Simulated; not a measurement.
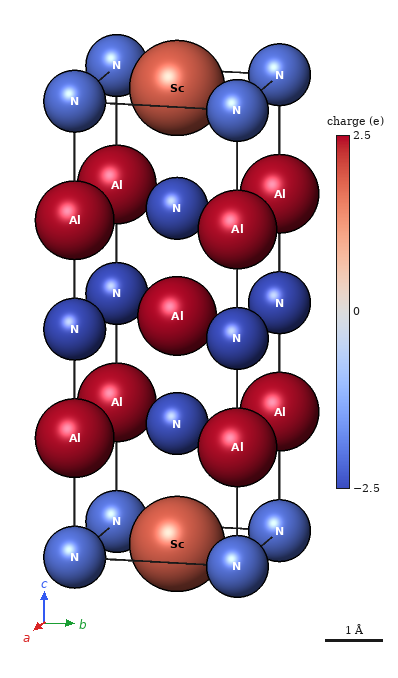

Drawn in the spheres-only manner and seen slightly off an axis. Thin lines show the simulation cell, with boundary atoms drawn in all their periodic places. The atoms of this ScAl3N4 cell are coloured by their Bader charge.

All computed values are from DFT PBE, scalar-relativistic, plane waves, PAW. Settings: an energy cutoff of 420 eV, a 10×10×4 sampling of the Brillouin zone, Gaussian smearing of 0.02 eV, no spin polarisation.

Question: Describe the charge distribution among the elements.

Answer: Most positive: Al; most negative: N. Charges: about Sc +1.8 e; Al +2.4 to +2.5 e; N -2.5 to -2.0 e.

It derives from a structure type filled with these elements by a generator (whether the compound takes this form wasn't checked). Earlier steps of the study may have refined or changed the cell and positions. It went into a calculation with the program.

Run time: the PBE single point behind this (8 atoms in its input) took 97 s of wall time on one thread of Arm Neoverse V1, with a peak memory of 0.5 GiB. The host was shared with other jobs. The program was a development build.
